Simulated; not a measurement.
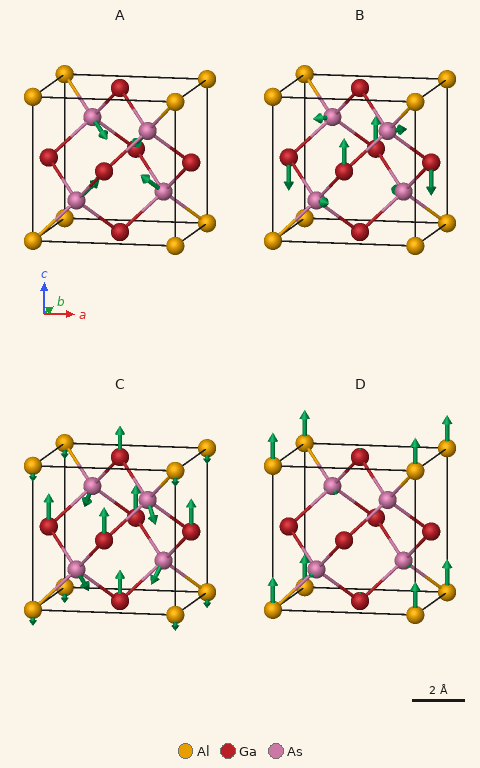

Four optical modes of a crystal of AlGa$_{3}$As$_{4}$ (a generated structure) at the zone centre, in no order (one member of each degenerate set). The green arrows are the displacements of the atoms (eigenvector over the root of the mass), of arbitrary overall length and sign. A ball-and-stick model of the cell of the calculation, seen slightly off an axis.

Theory: DFT PBEsol, scalar-relativistic, plane waves, PAW. Set-up: plane-wave cutoff 420 eV; k-point mesh 6 × 6 × 6; occupations fixed; no spin polarisation.

Frequencies are those without the non-analytic (LO–TO) term.

### Order them from the lowest to the highest frequency (imaginary ones first).

B (72 cm⁻¹), A (218 cm⁻¹), C (254 cm⁻¹), D (354 cm⁻¹). B, T₁: The Al atoms stay at rest; atoms of one kind move against one another, with no net shift of any sublattice; it mainly bends the Al–As, As–Ga bonds; the kinetic energy is shared as Ga 56 %, As 44 %. A, A₁: The Al and Ga atoms stay at rest; atoms of one kind move against one another, with no net shift of their sublattice; it stretches short Al–As bonds (2.45 Å). C, T₂: The kinetic energy is shared as Ga 52 %, As 47 %, Al 1 %. D, T₂: The kinetic energy is shared as Al 80 %, As 19 %, Ga 1 %.

The PBEsol phonon run behind this needed 5.3 min on 4 threads of Arm Neoverse V2, with a peak memory of 5.1 GiB. Command: `dft run input.yaml --threads 4 --pin off --max-ram 12288MiB --backend cpu --events-out ev --progress --plain --runs-dir out`. The host was shared, and the program was a development build.
